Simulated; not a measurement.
## armchair GaN nanoribbon (N = 8, H edges): bands under strain

Aim: is the armchair GaN nanoribbon (N = 8, H edges) a metal or a semiconductor?

Method: DFT PBE, plane waves, PAW; relaxation of a wire's period, in the first sound run; inputs show where later runs differ.

### 1. The structure

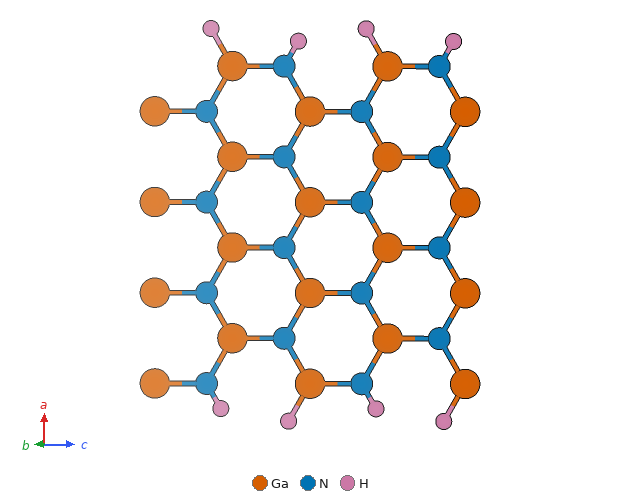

Start, viewed from the side, with the c axis across the page; gallium orange, nitrogen blue, hydrogen pink. 1×1×2 cells are drawn. Some periodic images of atoms are drawn too.

The cell holds 20 atoms: 8 Ga, 8 N and 4 H. Cell: a = 20.865 Å, b = 7.000 Å, c = 5.550 Å, α = 90.0°, β = 90.0°, γ = 90.0°. Vacuum lies along a and b. The structure's axis is c.

Structure file:

```xyz
20
Lattice="20.8650 0.0000 0.0000 0.0000 7.0000 0.0000 0.0000 0.0000 5.5500" Properties=species:S:1:pos:R:3
Ga    4.8250    3.5000    0.0000
Ga    8.0293    3.5000    0.0000
Ga   11.2336    3.5000    0.0000
Ga   14.4379    3.5000    0.0000
N     4.8250    3.5000    1.8500
N     8.0293    3.5000    1.8500
N    11.2336    3.5000    1.8500
N    14.4379    3.5000    1.8500
H    17.3651    3.5000    2.0100
H     3.9417    3.5000    2.3600
Ga    6.4272    3.5000    2.7750
Ga    9.6315    3.5000    2.7750
Ga   12.8358    3.5000    2.7750
Ga   16.0400    3.5000    2.7750
N     6.4272    3.5000    4.6250
N     9.6315    3.5000    4.6250
N    12.8358    3.5000    4.6250
N    16.0400    3.5000    4.6250
H     3.5000    3.5000    4.7850
H    16.9234    3.5000    5.1350
```

### 2. The relaxed wire

Band widths follow the bond lengths, so the wire is relaxed first. The atoms and the third cell vector are free; the box across stays fixed as vacuum. A Fermi-Dirac smearing is set since the result may be a metal. The pressure printed is a third of the stress's trace over the whole box, vacuum included; only the stress along the axis is relaxed.

Input file input.yaml:

```yaml
crystal:
  lattice:
    - [20.865, 0.0, 0.0]
    - [0.0, 7.0, 0.0]
    - [0.0, 0.0, 5.55]
  atoms:
    - { symbol: Ga, position: [0.231249407, 0.5, 0.0] }
    - { symbol: Ga, position: [0.384822088, 0.5, 0.0] }
    - { symbol: Ga, position: [0.538394769, 0.5, 0.0] }
    - { symbol: Ga, position: [0.69196745, 0.5, 0.0] }
    - { symbol: "N", position: [0.231249407, 0.5, 0.333333333] }
    - { symbol: "N", position: [0.384822088, 0.5, 0.333333333] }
    - { symbol: "N", position: [0.538394769, 0.5, 0.333333333] }
    - { symbol: "N", position: [0.69196745, 0.5, 0.333333333] }
    - { symbol: H, position: [0.83225817, 0.5, 0.362162162] }
    - { symbol: H, position: [0.188913154, 0.5, 0.425225225] }
    - { symbol: Ga, position: [0.308035747, 0.5, 0.5] }
    - { symbol: Ga, position: [0.461608428, 0.5, 0.5] }
    - { symbol: Ga, position: [0.61518111, 0.5, 0.5] }
    - { symbol: Ga, position: [0.768753791, 0.5, 0.5] }
    - { symbol: "N", position: [0.308035747, 0.5, 0.833333333] }
    - { symbol: "N", position: [0.461608428, 0.5, 0.833333333] }
    - { symbol: "N", position: [0.61518111, 0.5, 0.833333333] }
    - { symbol: "N", position: [0.768753791, 0.5, 0.833333333] }
    - { symbol: H, position: [0.167745028, 0.5, 0.862162162] }
    - { symbol: H, position: [0.811090044, 0.5, 0.925225225] }
kpoints:
  mp_grid: { grid: [1, 1, 15] }
scf:
  occupations: { method: fermi_dirac, width: 0.05 }
hamiltonian:
  xc: pbe
relax:
  cell: { fix: [a, b, alpha, beta, gamma] }
  max_steps: 45
  f_tol: 0.03
```

On the command line:

```console
$ dft run input.yaml --threads 4 --pin off --max-ram 16384MiB --backend cpu --events-out ev --progress --plain --runs-dir out
```

Numbers of over 12 decimals in the logs are rounded to 6 here.

What it wrote:

```text
Engine: dft, aarch64-unknown-linux-gnu
Pseudopotentials: kind: paw
Pseudopotential: Ga, paw, valence charge 13, recommended cutoff 420 eV (normal), Ga.paw
Pseudopotential: N, paw, valence charge 5, recommended cutoff 420 eV (normal), N.paw
Pseudopotential: H, paw, valence charge 1, recommended cutoff 420 eV (normal), H.paw
Functional definition: PBE
  parameter kappa = 0.804
  parameter beta = 0.066725
  exchange = pbe_x(kappa = kappa, mu = beta*pi^2/3)
  correlation = pbe_c(beta = beta)
Crystal: 20 atoms, lattice volume = 810.605 Å³
Basis set: ecut = 420 eV, 15793 PW (Γ), exchange–correlation on 288×96×80 points (8 copies of the dense FFT grid, shifted against one another)
Bands: 94, of which v1, the nominal top of the filled ones, is band 74 counted from 1 (73 counted from 0)
Symmetry: 4 space group operations
Space group: Pmc21 (ITA 26), of the structure as read, at distance tolerance 9.3e-5 Å
k-points: 8 of 15 (time reversal used)
Non-local potential: Ga, projectors of the file, l = 0: 2, l = 1: 2, l = 2: 3, l = 3: 1
Non-local potential: N, projectors of the file, l = 0: 2, l = 1: 2, l = 2: 1
Non-local potential: H, projectors of the file, l = 0: 2, l = 1: 1
PAW form: soft (Blöchl's): semilocal exchange-correlation on the pseudo side does not see the compensation charge
PAW one-centre angular grid: Ga, 590 points (default); XC on 64 Gauss nodes
PAW one-centre angular grid: N, 110 points (default); XC on 64 Gauss nodes
PAW one-centre angular grid: H, 110 points (default); XC on 64 Gauss nodes
Initial density: superposition of atomic densities (neutral atoms: chi_scale 0, normalization atom), corrected by the library's trained network
Initial wavefunctions: pseudopotential atomic-orbital guess
Functional: x = pbe(κ = 0.804, μ = 0.219515), c = pbe(β = 0.066725)
SCF iter   1: F=—  HF=-33400.804045 eV  |F-HF|=—  |Δ(HF+E_count)|=         —  Δρ=2.21e-3  dr2=2.91e-2  ethr=1.77e-3  ⟨swp⟩=6.1  Hψ=3267  notcnv=0  defer=7
preconditioner: auto → Resta (q_TF=auto, 2.055 Å⁻¹)  ε∞=2.1  [insulator: Δε(μ)=2.435 eV  Ē_g=14.845 eV  σ=0.050 eV  W_gap=1.00  n_scr=110 (ndim 8)  ℏωp=15.9 eV  f_vac=0.622  D(μ)=0.00/eV (n_scr^D=0)  ε∞_Penn≈2.1  vacuum switching on, ρ_ref=1.6e-2 e/Å³]
SCF iter   2: F=—  HF=-33400.817791 eV  |F-HF|=—  |Δ(HF+E_count)|=   1.37e-2  Δρ=9.49e-4  dr2=5.92e-3  ethr=1.97e-5  ⟨swp⟩=2.0  Hψ=1175  notcnv=0  defer=113
SCF iter   3: F=—  HF=-33400.823265 eV  |F-HF|=—  |Δ(HF+E_count)|=   5.47e-3  Δρ=5.13e-4  dr2=1.62e-3  ethr=4.00e-6  ⟨swp⟩=2.0  Hψ=1028  notcnv=0  defer=113
SCF iter   4: F=—  HF=-33400.824016 eV  |F-HF|=—  |Δ(HF+E_count)|=   7.51e-4  Δρ=1.21e-4  dr2=1.38e-4  ethr=1.10e-6  ⟨swp⟩=2.1  Hψ=1271  notcnv=0  defer=113
SCF iter   5: F=—  HF=-33400.824016 eV  |F-HF|=—  |Δ(HF+E_count)|=   1.17e-7  Δρ=6.17e-5  dr2=3.34e-5  ethr=9.34e-8  ⟨swp⟩=2.1  Hψ=1216  notcnv=0  defer=113
SCF iter   6: F=—  HF=-33400.823996 eV  |F-HF|=—  |Δ(HF+E_count)|=   2.05e-5  Δρ=1.87e-5  dr2=2.52e-6  ethr=2.26e-8  ⟨swp⟩=2.0  Hψ=994  notcnv=0  defer=113
SCF iter   7: F=—  HF=-33400.824000 eV  |F-HF|=—  |Δ(HF+E_count)|=   4.39e-6  Δρ=6.58e-6  dr2=2.61e-7  ethr=1.70e-9  ⟨swp⟩=2.0  Hψ=1260  notcnv=0  defer=113
SCF iter   8: F=-33400.824001 eV  HF=-33400.824001 eV  |F-HF|=4.33e-8  |Δ(HF+E_count)|=   2.82e-7  Δρ=1.61e-6  dr2=1.53e-8  ethr=6.76e-11  ⟨swp⟩=4.8  Hψ=2568  notcnv=0
SCF 1 converged in 8 iterations: F = -33400.824001 eV  dr2 = 1.53e-8
  greatest PAW one-centre occupation: 0.996 electrons in one spin orbital (limit 2), on the Ga atom at site 13 (counted from 0), in its partial waves of l = 2
relax step   1: F+E_penalty+E_count = -33400.82400066 eV  Δ(F+E_penalty+E_count) = +0.000e0 eV  max|allowed force component| = 5.316e-1 eV/Å  Δτ_max = 0.0000 Å  P = +0.214 GPa  Ω = 810.605 Å³  fix = [a, b, alpha, beta, gamma]  reactions: a +0.203, b +0.221 GPa  (8 SCF iters, dr2 threshold 1.00e-7 eV, accepted)
Crystal: 20 atoms, lattice volume = 812.075 Å³
Basis set: ecut = 420 eV, 15817 PW (Γ), exchange–correlation on 288×96×80 points (8 copies of the dense FFT grid, shifted against one another)
Initial density: handed on by an earlier stage of this run
Initial wavefunctions: those handed on with the density
iter 1 solved again at ethr=5.70e-5 eV; its pass at ethr=3.10e-3 eV (dr2=8.43e-2 eV) is discarded
SCF iter   1: F=—  HF=-33400.932805 eV  |F-HF|=—  |Δ(HF+E_count)|=         —  Δρ=3.77e-3  dr2=8.52e-2  ethr=5.70e-5  ⟨swp⟩=3.2  Hψ=3079  notcnv=0
preconditioner: auto → Resta (q_TF=auto, 2.054 Å⁻¹)  ε∞=2.1  [insulator: Δε(μ)=2.494 eV  Ē_g=14.822 eV  σ=0.050 eV  W_gap=1.00  n_scr=110 (ndim 8)  ℏωp=15.9 eV  f_vac=0.623  D(μ)=0.00/eV (n_scr^D=0)  ε∞_Penn≈2.1  vacuum switching on, ρ_ref=1.6e-2 e/Å³]
SCF iter   2: F=—  HF=-33400.911186 eV  |F-HF|=—  |Δ(HF+E_count)|=   2.16e-2  Δρ=1.80e-3  dr2=1.38e-2  ethr=5.70e-5  ⟨swp⟩=2.1  Hψ=1120  notcnv=0
SCF iter   3: F=—  HF=-33400.909823 eV  |F-HF|=—  |Δ(HF+E_count)|=   1.36e-3  Δρ=7.98e-4  dr2=5.20e-3  ethr=9.34e-6  ⟨swp⟩=2.1  Hψ=1340  notcnv=0
SCF iter   4: F=—  HF=-33400.908869 eV  |F-HF|=—  |Δ(HF+E_count)|=   9.54e-4  Δρ=2.25e-4  dr2=2.74e-4  ethr=3.51e-6  ⟨swp⟩=2.0  Hψ=1342  notcnv=0
SCF iter   5: F=—  HF=-33400.908814 eV  |F-HF|=—  |Δ(HF+E_count)|=   5.50e-5  Δρ=7.11e-5  dr2=3.40e-5  ethr=1.85e-7  ⟨swp⟩=2.0  Hψ=1055  notcnv=0
SCF iter   6: F=—  HF=-33400.908817 eV  |F-HF|=—  |Δ(HF+E_count)|=   2.37e-6  Δρ=2.50e-5  dr2=4.51e-6  ethr=2.30e-8  ⟨swp⟩=2.0  Hψ=1322  notcnv=0
SCF iter   7: F=-33400.908818 eV  HF=-33400.908818 eV  |F-HF|=1.73e-7  |Δ(HF+E_count)|=   7.51e-7  Δρ=8.51e-6  dr2=4.70e-7  ethr=1.35e-9  ⟨swp⟩=5.0  Hψ=2325  notcnv=0
SCF 2 converged in 7 iterations: F = -33400.908818 eV  dr2 = 4.70e-7
  greatest PAW one-centre occupation: 0.996 electrons in one spin orbital (limit 2), on the Ga atom at site 0 (counted from 0), in its partial waves of l = 2
relax step   2: F+E_penalty+E_count = -33400.90881769 eV  Δ(F+E_penalty+E_count) = -8.482e-2 eV  max|allowed force component| = 2.394e-1 eV/Å  Δτ_max = 0.0560 Å  P = +0.105 GPa  Ω = 812.075 Å³  energy of the carried Pulay correction = -1.081e-3 eV  fix = [a, b, alpha, beta, gamma]  reactions: a +0.069, b +0.220 GPa  (7 SCF iters, dr2 threshold 2.00e-6 eV, accepted)
Crystal: 20 atoms, lattice volume = 813.320 Å³
Basis set: ecut = 420 eV, 15837 PW (Γ), exchange–correlation on 288×96×80 points (8 copies of the dense FFT grid, shifted against one another)
iter 1 solved again at ethr=1.21e-5 eV; its pass at ethr=3.10e-3 eV (dr2=1.79e-2 eV) is discarded
SCF iter   1: F=—  HF=-33400.922045 eV  |F-HF|=—  |Δ(HF+E_count)|=         —  Δρ=1.56e-3  dr2=1.50e-2  ethr=1.21e-5  ⟨swp⟩=2.0  Hψ=2984  notcnv=0
preconditioner: auto → Resta (q_TF=auto, 2.054 Å⁻¹)  ε∞=2.1  [insulator: Δε(μ)=2.497 eV  Ē_g=14.810 eV  σ=0.050 eV  W_gap=1.00  n_scr=110 (ndim 8)  ℏωp=15.8 eV  f_vac=0.623  D(μ)=0.00/eV (n_scr^D=0)  ε∞_Penn≈2.1  vacuum switching on, ρ_ref=1.6e-2 e/Å³]
SCF iter   2: F=—  HF=-33400.918314 eV  |F-HF|=—  |Δ(HF+E_count)|=   3.73e-3  Δρ=7.04e-4  dr2=2.25e-3  ethr=1.02e-5  ⟨swp⟩=2.0  Hψ=960  notcnv=0
SCF iter   3: F=—  HF=-33400.918146 eV  |F-HF|=—  |Δ(HF+E_count)|=   1.68e-4  Δρ=3.56e-4  dr2=1.04e-3  ethr=1.52e-6  ⟨swp⟩=2.2  Hψ=1344  notcnv=0
SCF iter   4: F=—  HF=-33400.917896 eV  |F-HF|=—  |Δ(HF+E_count)|=   2.50e-4  Δρ=9.15e-5  dr2=4.09e-5  ethr=7.01e-7  ⟨swp⟩=2.0  Hψ=1339  notcnv=0
SCF iter   5: F=—  HF=-33400.917903 eV  |F-HF|=—  |Δ(HF+E_count)|=   7.26e-6  Δρ=3.01e-5  dr2=7.05e-6  ethr=2.77e-8  ⟨swp⟩=2.0  Hψ=1101  notcnv=0
SCF iter   6: F=-33400.917903 eV  HF=-33400.917904 eV  |F-HF|=5.85e-7  |Δ(HF+E_count)|=   3.48e-7  Δρ=1.24e-5  dr2=1.31e-6  ethr=1.35e-9  ⟨swp⟩=5.0  Hψ=2678  notcnv=0
SCF 3 converged in 6 iterations: F = -33400.917903 eV  dr2 = 1.31e-6
relax step   3: F+E_penalty+E_count = -33400.91790301 eV  Δ(F+E_penalty+E_count) = -9.085e-3 eV  max|allowed force component| = 5.361e-2 eV/Å  Δτ_max = 0.0238 Å  P = +0.072 GPa  Ω = 813.320 Å³  energy of the carried Pulay correction = -1.995e-3 eV  fix = [a, b, alpha, beta, gamma]  reactions: a +0.023, b +0.219 GPa  (6 SCF iters, dr2 threshold 2.00e-6 eV, accepted)
[...]
relax step   4: F+E_penalty+E_count = -33400.91818428 eV  Δ(F+E_penalty+E_count) = -2.813e-4 eV  max|allowed force component| = 1.194e-2 eV/Å  Δτ_max = 0.0055 Å  P = +0.072 GPa  Ω = 813.497 Å³  energy of the carried Pulay correction = -2.124e-3 eV  fix = [a, b, alpha, beta, gamma]  reactions: a +0.000, b +0.218 GPa  (5 SCF iters, dr2 threshold 1.80e-7 eV, accepted)
Initial wavefunctions: pseudopotential atomic-orbital guess (no wavefunctions were taken with the density)
iter 1 solved again at ethr=8.90e-8 eV; its pass at ethr=3.10e-3 eV (dr2=1.32e-4 eV) is discarded
SCF iter   1: F=—  HF=-33400.915940 eV  |F-HF|=—  |Δ(HF+E_count)|=         —  Δρ=7.07e-5  dr2=1.11e-6  ethr=8.90e-8  ⟨swp⟩=4.1  Hψ=5636  notcnv=0
preconditioner: auto → Resta (q_TF=auto, 2.054 Å⁻¹)  ε∞=2.1  [insulator: Δε(μ)=2.506 eV  Ē_g=14.809 eV  σ=0.050 eV  W_gap=1.00  n_scr=110 (ndim 8)  ℏωp=15.8 eV  f_vac=0.623  D(μ)=0.00/eV (n_scr^D=0)  ε∞_Penn≈2.1  vacuum switching on, ρ_ref=1.6e-2 e/Å³]
SCF iter   2: F=—  HF=-33400.918699 eV  |F-HF|=—  |Δ(HF+E_count)|=   2.76e-3  Δρ=3.54e-5  dr2=2.85e-7  ethr=7.52e-10  ⟨swp⟩=3.0  Hψ=1538  notcnv=0
SCF iter   3: F=—  HF=-33400.919916 eV  |F-HF|=—  |Δ(HF+E_count)|=   1.22e-3  Δρ=8.61e-6  dr2=8.88e-8  ethr=1.93e-10  ⟨swp⟩=3.0  Hψ=1497  notcnv=0
SCF iter   4: F=—  HF=-33400.920015 eV  |F-HF|=—  |Δ(HF+E_count)|=   9.95e-5  Δρ=1.14e-6  dr2=8.72e-9  ethr=6.00e-11  ⟨swp⟩=3.0  Hψ=1442  notcnv=0
SCF iter   5: F=—  HF=-33400.920017 eV  |F-HF|=—  |Δ(HF+E_count)|=   1.95e-6  Δρ=7.28e-7  dr2=4.98e-9  ethr=5.89e-12  ⟨swp⟩=3.0  Hψ=1406  notcnv=0
SCF iter   6: F=—  HF=-33400.920018 eV  |F-HF|=—  |Δ(HF+E_count)|=   2.35e-7  Δρ=1.75e-7  dr2=2.36e-10  ethr=3.36e-12  ⟨swp⟩=2.0  Hψ=1131  notcnv=0
SCF iter   7: F=-33400.920018 eV  HF=-33400.920018 eV  |F-HF|=7.28e-11  |Δ(HF+E_count)|=   2.54e-8  Δρ=5.79e-8  dr2=2.12e-11  ethr=1.00e-12  ⟨swp⟩=5.0  Hψ=2286  notcnv=0
SCF 5 converged in 7 iterations: F = -33400.920018 eV  dr2 = 2.12e-11
relax step   5: F+E_penalty+E_count = -33400.92001768 eV  Δ(F+E_penalty+E_count) = -1.833e-3 eV  max|allowed force component| = 1.207e-2 eV/Å  Δτ_max = 0.0000 Å  P = +0.075 GPa  Ω = 813.497 Å³  fix = [a, b, alpha, beta, gamma]  reactions: a -0.003, b +0.231 GPa  stress off target by 1.57e-3 GPa on what of the cell is left free  SCF on the basis re-selected at this cell (its energy is not comparable with the rows above)  (7 SCF iters)
basis re-selected at this cell: Δ(F+E_penalty+E_count) = -1.833e-3 eV, ΔP = +0.003 GPa vs the last step (what re-selecting the basis moved, of the pressure what is left beyond the Pulay correction that the steps carried, after the strain that the cell walked since its last selection, with what the two solves' SCF thresholds leave and, on support functions, any second-order correction that the steps lacked; it is no m [...]
SCF converged after 7 iterations
Free energy (F): -33400.920018 eV
Harris-Foulkes:  -33400.920018 eV  (|F-HF|=7.28e-11)
Internal energy: -33400.920018 eV  (E = F + TS)
E sigma→0 (E₀):  -33400.920018 eV
Fermi energy:    -0.675126 eV
--- Per-component energies (eV) ---
  E_band       = -1703.141961
  E_kinetic    = 2012.121115
  E_local      = -57052.129459  (includes V_loc(G=0)·N_el)
  E_nonlocal   = 3785.981248
  E_hartree    = 27062.476101
  E_xc         = -1057.042570
  E_vxc        = -1104.832601  (∫ρ·V_xc dr)
  E_paw        = -16946.200527  (= ΣΔE_a)
  E_vpaw       = -3469.229178  (= ΣTr[D̂ρ^β])
  E_aug_tail   = -0.005319  (compensation charges beyond the density's cutoff)
  E_ewald      = 8793.879394
  E_smearing   = -0.000000  (= −TS)
  E_closure    = 0.000000  (closes the sum)
  Σ components = -33400.920018   (vs F -33400.920018, Δ=0.00e0)
--- Forces (eV/Å), atoms counted from 1 ---
  atom   1  Ga    -0.00685545     0.00000000    -0.00167253
  atom   2  Ga    -0.00414054     0.00000000     0.00109028
  atom   3  Ga    -0.00285986     0.00000000    -0.00091384
  atom   4  Ga     0.00134113    -0.00000000    -0.00365545
  atom   5  N     -0.00108024     0.00000000     0.01207328
  atom   6  N      0.00132133    -0.00000000     0.00074711
  atom   7  N      0.00057286    -0.00000000    -0.00016578
  atom   8  N     -0.00222367     0.00000000     0.00096253
  atom   9  H     -0.00137716     0.00000000     0.00043920
  atom  10  H      0.00687059    -0.00000000    -0.00890539
  atom  11  Ga    -0.00134113     0.00000000    -0.00365545
  atom  12  Ga     0.00285986    -0.00000000    -0.00091384
  atom  13  Ga     0.00414054    -0.00000000     0.00109028
  atom  14  Ga     0.00685545    -0.00000000    -0.00167253
  atom  15  N      0.00222367    -0.00000000     0.00096253
  atom  16  N     -0.00057286     0.00000000    -0.00016578
  atom  17  N     -0.00132133     0.00000000     0.00074711
  atom  18  N      0.00108024    -0.00000000     0.01207328
  atom  19  H      0.00137716    -0.00000000     0.00043920
  atom  20  H     -0.00687059     0.00000000    -0.00890539
  max |Σ_I F_I| component: 1.19e-6 eV/Å
--- Stress (GPa, compression-positive) ---
       -0.003398      -0.000000      -0.000000
       -0.000000       0.231393      -0.000000
       -0.000000      -0.000000      -0.001572
  P = ⅓ Tr σ = 0.0755 GPa (0.755 kbar)
--- Relaxed structure (4 steps of the walk, 4 accepted, 1 SCFs on fresh bases) ---
  F+E_penalty+E_count = -33400.92001768 eV   max|allowed force component| = 1.207e-2 eV/Å   (the final SCF, on the basis selected at the relaxed cell)
  cell:  # Å, volume = 813.4966 Å³
    - [20.865, 0.0, 0.0]
    - [0.0, 7.0, 0.0]
    - [0.0, 0.0, 5.569796]
  atoms:
    - { symbol: Ga, position: [0.229407, 0.500000, -0.0035363] }
    - { symbol: Ga, position: [0.384334, 0.500000, 0.0036948] }
    - { symbol: Ga, position: [0.538200, 0.500000, 0.0034292] }
    - { symbol: Ga, position: [0.691697, 0.500000, 0.00441688] }
    - { symbol: N, position: [0.234113, 0.500000, 0.325022] }
    - { symbol: N, position: [0.384927, 0.500000, 0.336601] }
    - { symbol: N, position: [0.538733, 0.500000, 0.336623] }
    - { symbol: N, position: [0.692787, 0.500000, 0.336957] }
    - { symbol: H, position: [0.835605, 0.500000, 0.359559] }
    - { symbol: H, position: [0.192064, 0.500000, 0.417954] }
    - { symbol: Ga, position: [0.308303, 0.500000, 0.504417] }
    - { symbol: Ga, position: [0.461800, 0.500000, 0.503429] }
    - { symbol: Ga, position: [0.615666, 0.500000, 0.503695] }
    - { symbol: Ga, position: [0.770593, 0.500000, 0.496464] }
    - { symbol: N, position: [0.307213, 0.500000, 0.836957] }
    - { symbol: N, position: [0.461267, 0.500000, 0.836623] }
    - { symbol: N, position: [0.615073, 0.500000, 0.836601] }
    - { symbol: N, position: [0.765887, 0.500000, 0.825022] }
    - { symbol: H, position: [0.164395, 0.500000, 0.859559] }
    - { symbol: H, position: [0.807936, 0.500000, 0.917954] }
```

Run time: 83 s. Hardware: 4 threads of Arm Neoverse V1, shared host; peak memory 1.8 GiB; 5.2 min of CPU time.

The steps of the relaxation:

| step | energy less that of the first step (eV) | largest force component (eV/Å) | pressure (GPa) | volume (Å³) |
| --- | --- | --- | --- | --- |
| 1 | 0.0000 | 0.5316 | 0.21 | 810.61 |
| 2 | -0.0848 | 0.2394 | 0.11 | 812.08 |
| 3 | -0.0939 | 0.0536 | 0.07 | 813.32 |
| 4 | -0.0942 | 0.0119 | 0.07 | 813.50 |
| 5* | -0.0960 | 0.0121 | 0.08 | 813.50 |

Relaxation steps marked * repeat the geometry before them on a plane-wave basis chosen anew for their cell, so energy and pressure can jump there.

The run keeps the 4 symmetry operations that it works with, so distortions that break them were not tested.

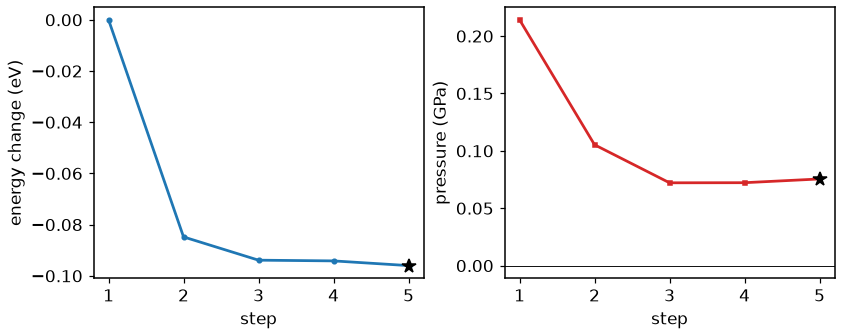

Energy and pressure along the relaxation. Stars mark steps on a basis chosen anew.

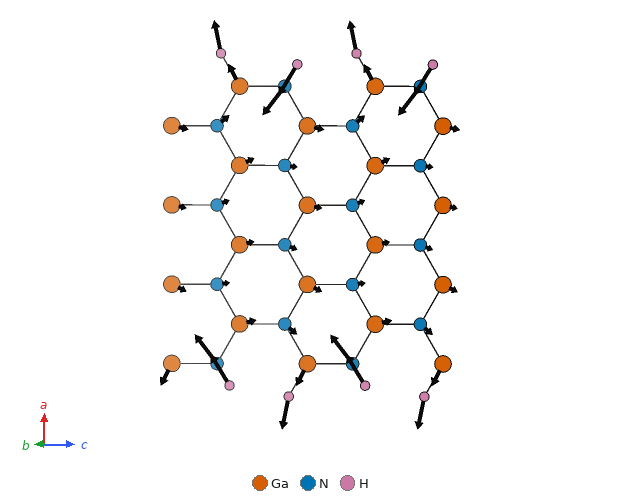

Displacements in the relaxation, exaggerated, measured against the changing cell; the longest in the cell stands for 0.08 Å. 1×1×2 cells are drawn. Some periodic images of atoms are drawn too.

| cell as run | before | after | change |
| --- | --- | --- | --- |
| c (Å) | 5.550 | 5.570 | +0.4 % |

The atoms that moved most (Å, along periodic axes as changes of fractional coordinates times the final cell, across vacuum about the mean position):

| atom | dx | dy | dz | length |
| --- | --- | --- | --- | --- |
| H20 | -0.066 | 0.000 | -0.040 | 0.077 |
| H10 | 0.066 | 0.000 | -0.040 | 0.077 |
| N18 | -0.060 | 0.000 | -0.046 | 0.076 |
| N5 | 0.060 | 0.000 | -0.046 | 0.076 |
| H19 | -0.070 | 0.000 | -0.015 | 0.071 |
| H9 | 0.070 | 0.000 | -0.015 | 0.071 |
| Ga1 | -0.038 | 0.000 | -0.020 | 0.043 |
| Ga14 | 0.038 | 0.000 | -0.020 | 0.043 |

Final coordinates:

```cif
data_structure
_symmetry_space_group_name_H-M 'P 1'
_symmetry_Int_Tables_number 1
_cell_length_a 20.8650
_cell_length_b 7.0000
_cell_length_c 5.5698
_cell_angle_alpha 90.000
_cell_angle_beta 90.000
_cell_angle_gamma 90.000
_cell_volume 813.50
loop_
_atom_site_label
_atom_site_type_symbol
_atom_site_fract_x
_atom_site_fract_y
_atom_site_fract_z
_atom_site_occupancy
Ga1 Ga 0.22941 0.50000 0.99646 1
Ga2 Ga 0.38433 0.50000 0.00369 1
Ga3 Ga 0.53820 0.50000 0.00343 1
Ga4 Ga 0.69170 0.50000 0.00442 1
N5 N 0.23411 0.50000 0.32502 1
N6 N 0.38493 0.50000 0.33660 1
N7 N 0.53873 0.50000 0.33662 1
N8 N 0.69279 0.50000 0.33696 1
H9 H 0.83561 0.50000 0.35956 1
H10 H 0.19206 0.50000 0.41795 1
Ga11 Ga 0.30830 0.50000 0.50442 1
Ga12 Ga 0.46180 0.50000 0.50343 1
Ga13 Ga 0.61567 0.50000 0.50369 1
Ga14 Ga 0.77059 0.50000 0.49646 1
N15 N 0.30721 0.50000 0.83696 1
N16 N 0.46127 0.50000 0.83662 1
N17 N 0.61507 0.50000 0.83660 1
N18 N 0.76589 0.50000 0.82502 1
H19 H 0.16439 0.50000 0.85956 1
H20 H 0.80794 0.50000 0.91795 1
```

This step gave:

- cell length along the wire: 5.570 Å

The cell's length comes to 5.570 Å with spin left out.

(Continued in part 2 of 3.)

[Logs are printed without paths, hosts, clocks, repeated set-up lines and the standing remarks that a program may print on its own settings, such as how far it seeks lower states.]

[Hosts, paths, dates, database ids (printed as entryN), source tags and the programs' standing remarks are cut or masked in the printed files.]
